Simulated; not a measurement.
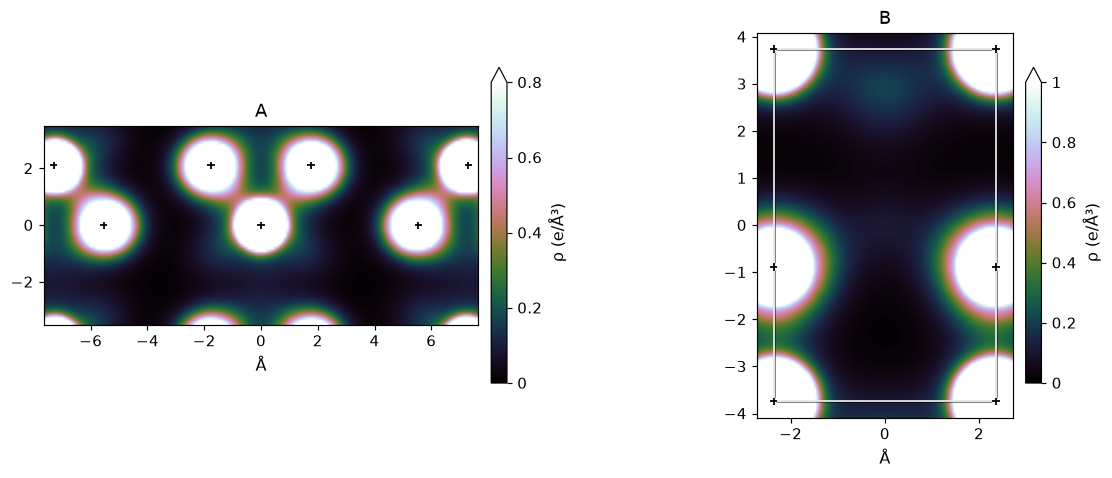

The valence electron density of 2 systems, each on a plane through atoms (crosses mark nuclei in the plane).

These are results of an electronic-structure code, DFT, HSE06, plane waves, PAW, not measurements.

System 1: CdTe, the (100) plane of the conventional cell. Space group P6₃mc; started from the wurtzite prototype, which need not be the ambient phase; changed on purpose from its base cell (epitaxial xy strain +2.0%).

System 2: Te₂Mo, the (110) plane of the conventional cell. Space group P6₃/mmc; started from the 2H (MoS2) bulk prototype, which need not be the ambient phase; changed on purpose from its base cell (hydrostatic strain +3.0%); not relaxed (largest force 0.3 eV/Å); computed pressure about −5 GPa in this cell; computed without spin polarisation.

```
CELL_PARAMETERS angstrom
3.64840 0.00000 0.00000
-1.82420 3.15960 0.00000
0.00000 0.00000 14.60197
ATOMIC_POSITIONS crystal
Mo 0.33333 0.66667 0.25000
Mo 0.66667 0.33333 0.75000
Te 0.66667 0.33333 0.37072
Te 0.66667 0.33333 0.12928
Te 0.33333 0.66667 0.87072
Te 0.33333 0.66667 0.62928
```

> Which map belongs to which system?

Panel A is system 2, Te₂Mo: the plane holds Mo and Te. Te–Mo (2.75 Å): ρ is about 0.45 e/Å³ halfway. Panel B is system 1, CdTe: the plane holds Cd and Te. Cd–Te (2.85 Å): ρ is about 0.33 e/Å³ halfway.

Cost: of two timed runs behind this (HSE06 single point; inputs of 4 to 6 atoms), the shorter took 67 s of wall time and the longer 84 s, on one NVIDIA H100 GPU, with 2 threads of AMD EPYC 7R13 (Zen 3). The hosts were shared with other jobs. The program was a development build.
